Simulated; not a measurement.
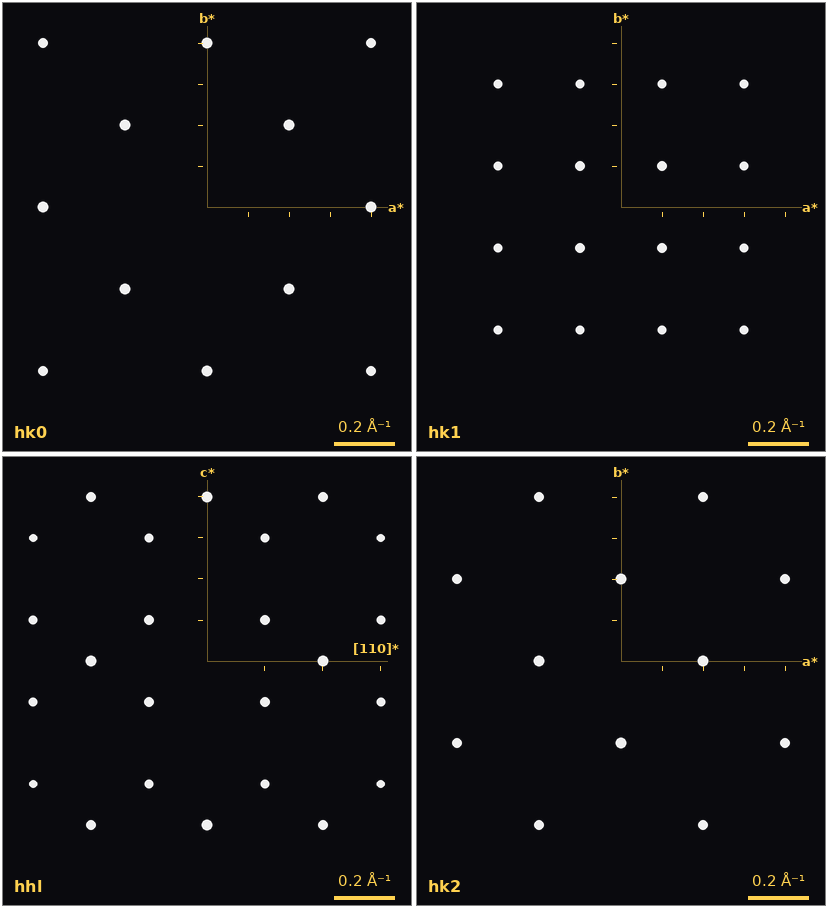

Four undistorted layers of reciprocal space, calculated for a single crystal (X-rays, kinematic |F|², B = 0.5 Å²). Tick marks count the reciprocal lattice steps of the conventional cell along each axis.

The compound is Te. Structure: the input geometry of an electronic-structure calculation (not necessarily at equilibrium); the starting structure was generated, so it need not be a known form of this composition.

Q: What cell do the layers give?

A: a* = 0.138, b* = 0.138, c* = 0.138 Å⁻¹; the cell is cubic with a = 7.25 Å.

Q: List the systematic absences.

A: Reflections are present only under these conditions. hkl: h + k = 2n, h + l = 2n; hk0: h = 2n, h + k = 4n; hhl: h + l = 2n; h00: h = 4n. The lattice is face-centred (F). Further gaps, such as 2 2 2, 4 4 2, come from atoms on special positions, not from the group's general conditions.

Q: Which space groups fit?

A: The intensities have Laue symmetry m-3m (the hk0 layer shows 4mm, hk1 shows 4mm). With these conditions only Fd-3m (No. 227) fits.

Cost: the calculation behind this (2 atoms in its input) took 1.1 s on 2 threads (processor not recorded). The program was a development build.
